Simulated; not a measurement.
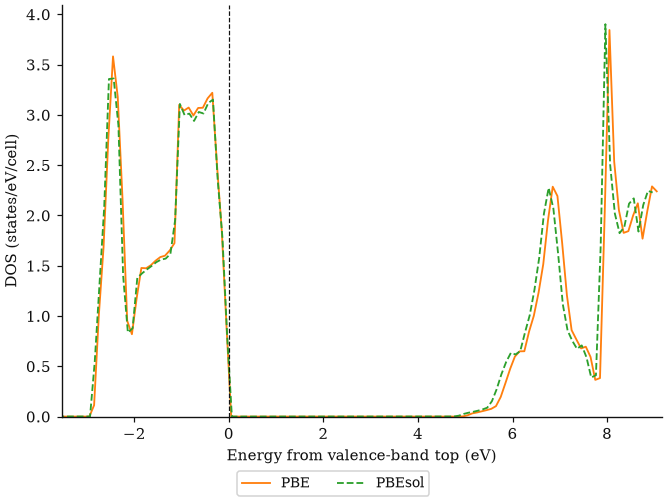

Total densities of states of LiBr, space group Fm-3m (No. 225), 2 atoms in the cell, by two methods on the same cell. Each is counted from its own valence-band top.

> What changes from one method to the other?

PBE gives a gap of 4.90 eV and PBEsol gives a gap of 4.73 eV.

Settings. PBE: DFT PBE, scalar-relativistic, plane waves, PAW, no spin polarisation, 8×8×8 k mesh, 420 eV cutoff, Gaussian smearing of 0.02 eV. PBEsol: DFT PBEsol, scalar-relativistic, plane waves, PAW, no spin polarisation, 8×8×8 k mesh, 420 eV cutoff.

The structure is an invented one, so it need not be a known or stable phase.

Cost: two timed runs behind this (inputs of 2 atoms) took 2.5 s of wall time each, on 4 threads of Arm Neoverse V2. The hosts were shared with other jobs. The program was a development build.
